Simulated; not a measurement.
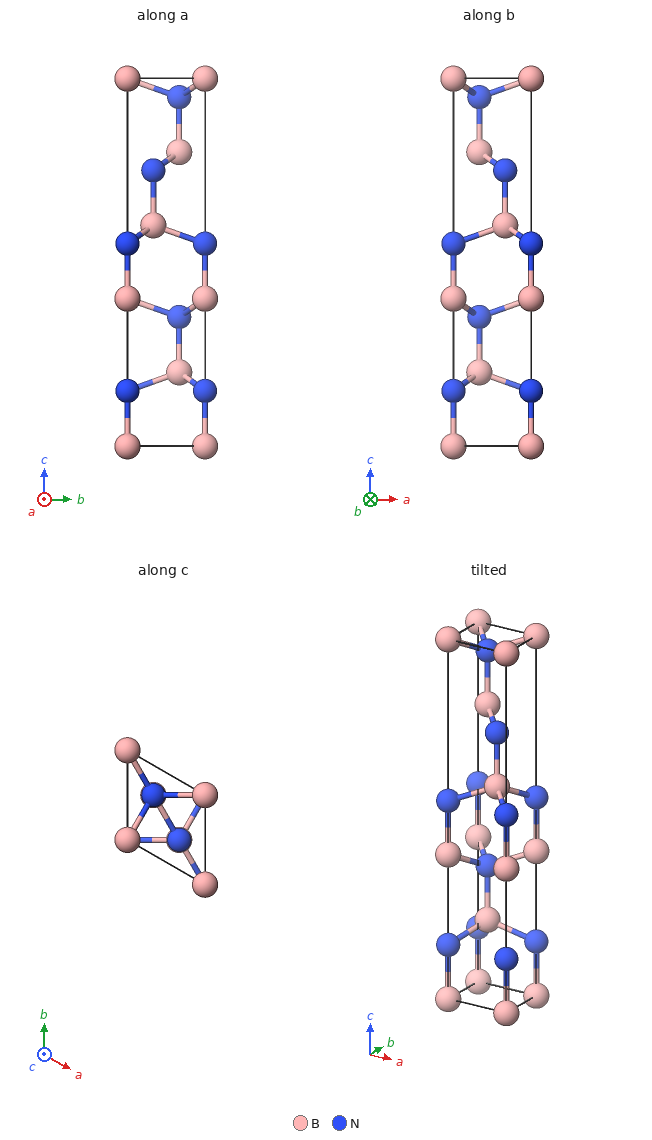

Structure drawing (ball-and-stick), viewed along the a axis, along the b axis, along the c axis and slightly off an axis. The frame is the conventional unit cell; atoms at its boundary are shown with their periodic copies.

Lattice parameters: a = 2.5461 Å, b = 2.5461 Å, c = 10.4483 Å, α = 90.000°, β = 90.000°, γ = 120.000°.

Q: Turn the picture into a CIF in P1 with every atom of the cell, with free fractional coordinates to two decimals.

A:
```cif
data_structure
_symmetry_space_group_name_H-M 'P 1'
_symmetry_Int_Tables_number 1
_cell_length_a 2.5461
_cell_length_b 2.5461
_cell_length_c 10.4483
_cell_angle_alpha 90.000
_cell_angle_beta 90.000
_cell_angle_gamma 120.000
_cell_volume 58.66
loop_
_atom_site_label
_atom_site_type_symbol
_atom_site_fract_x
_atom_site_fract_y
_atom_site_fract_z
_atom_site_occupancy
B1 B 0.00 0.00 0.00 1
N1 N 0.00 0.00 0.15 1
B2 B 0.3333 0.6667 0.20 1
N2 N 0.3333 0.6667 0.35 1
B3 B 0.00 0.00 0.40 1
N3 N 0.00 0.00 0.55 1
B4 B 0.6667 0.3333 0.60 1
N4 N 0.6667 0.3333 0.75 1
B5 B 0.3333 0.6667 0.80 1
N5 N 0.3333 0.6667 0.95 1
```

The starting point was a structure type filled with these elements by a generator (whether the compound takes this form wasn't checked). Relaxation method: DFT PBEsol, scalar-relativistic, plane waves, PAW.

Run time: a run of the PBEsol cell relaxation behind this (10 atoms in its input) took 53 s on one thread of Arm Neoverse V2, with a peak memory of 0.34 GiB. The command was `dft run input.yaml --threads 1 --pin off --max-ram 2560MiB --backend cpu --events-out ev --progress --plain --runs-dir out`. The host was shared, so the time is rough. The program was a development build.
